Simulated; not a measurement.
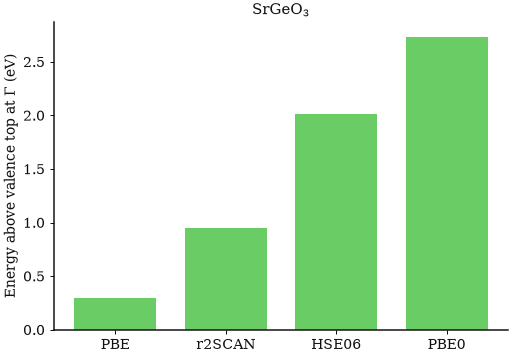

Lowest conduction level at Γ, counted from the valence-band top at R, by several methods on one cell of cubic perovskite-type SrGeO₃, space group Pm-3m, 5 atoms in the cell, relaxed with r2SCAN; cubic a = 3.803 Å. All runs are without spin-orbit coupling and carry no moments. The cell is at 7 GPa in PBE.

**How do the methods rank at Γ?**

From low to high: PBE 0.30, r2SCAN 0.95, HSE06 2.01, PBE0 2.73 eV.

```csv
method,program,Γ (eV)
PBE,unnamed code,0.30
r2SCAN,unnamed code,0.95
HSE06,unnamed code,2.01
PBE0,unnamed code,2.73
```

Settings. PBE: built-in PAW set, 6×6×6 k mesh, 420 eV cutoff, Fermi-Dirac smearing of 0.02 eV. r2SCAN: built-in PAW set, 6×6×6 k mesh, 500 eV cutoff, fixed occupations. HSE06: built-in PAW set, 4×4×4 k mesh, 420 eV cutoff, fixed occupations. PBE0: built-in PAW set, 4×4×4 k mesh, 420 eV cutoff, fixed occupations.

The cell was built by a generator and needn't be a form met in nature. r2SCAN, HSE06 and PBE0: the PAW data sets were made with another functional. LDA, GGA and most meta-GGA functionals understate gaps. HSE06 and PBE0: the k mesh is thin for exact exchange.

Time and hardware: 4 timed runs behind this (inputs of 5 atoms) took 2.4 to 23 s of wall time each, on 2 threads of AMD EPYC 7R13 (Zen 3), plus one NVIDIA H100 GPU for 2 of the runs. The hosts were shared with other jobs. The program was a development build.
